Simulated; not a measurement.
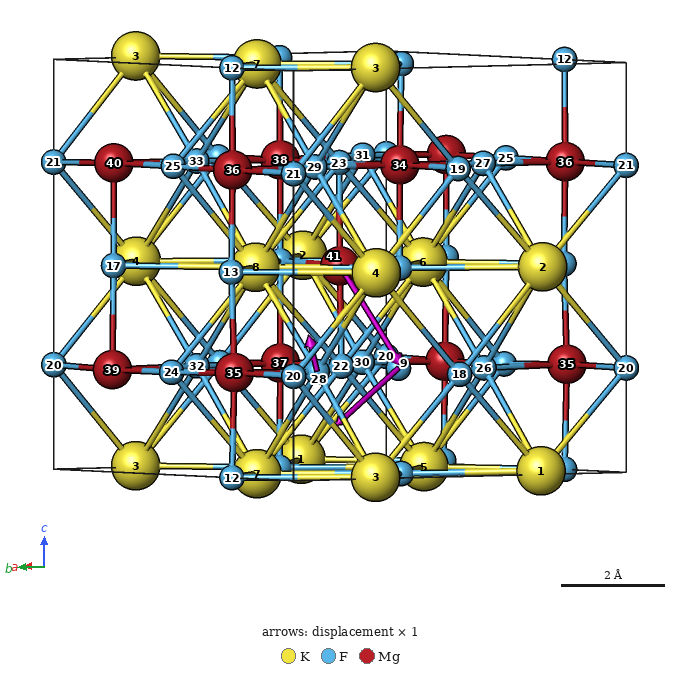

This is a relaxation of a defect cell of composition K₈F₂₅Mg₈. The starting structure is drawn; purple arrows show the displacements, at their true length.

A ball-and-stick model of the cell of the calculation (origin shifted), seen from a free direction.

Level of theory: DFT, PBEsol, PAW, plane waves. Set-up: plane-wave cutoff 420 eV; k-point mesh 1 × 1 × 1; mesh shifted by (0.25, 0.25, 0.25); collinear spin; atoms relaxed in a fixed cell; force threshold 0.03 eV/Å; at most 80 steps.

Atoms of which element are displaced furthest, and by how much?

Magnesium: up to 2.72 Å, against 1.85 Å for fluorine.

Describe the change and its energy.

Over 19 geometry steps the energy falls by 12.786 eV per cell of the calculation. Largest force component: 6.1 eV/Å at the start, 0.012 eV/Å at the end. The largest move is that of a Mg atom, 2.72 Å along [−1 0 −1]. By element the largest moves are Mg 2.72 Å, F 1.85 Å, K 0.25 Å. The lattice vectors keep their values. Near-neighbour distances that change, for instance: F–Mg 4.470 → 1.997 Å, F–Mg 1.995 → 4.461 Å, F–Mg 4.458 → 2.107 Å, K–Mg 2.041 → 3.566 Å. New near contacts form: F–K (3.45 → 2.43 Å), F–K (3.48 → 2.42 Å), F–Mg (2.79 → 1.97 Å), F–Mg (3.45 → 2.35 Å). Near contacts open: F–Mg (2.00 → 4.46 Å), F–Mg (2.01 → 4.46 Å). Bond angles that change, for instance: Mg–F–Mg 89.4° → 178.1°, Mg–F–Mg 90.6° → 178.6°, K–F–Mg 136.1° → 89.1°.

Limits of the set-up: the periodic images lie only 8.0 Å apart, so the values are limited by the cell's size.

Timing: the PBEsol relaxation behind this (41 atoms in its input) took 58 s of wall time on 8 threads of Intel Xeon 6975P-C. Launch command: `dft run in.yaml --threads 8 --pin off --max-ram 13300MiB --runs-dir r --events-out ev --progress --plain`. The host was shared with other jobs. The program was a development build.
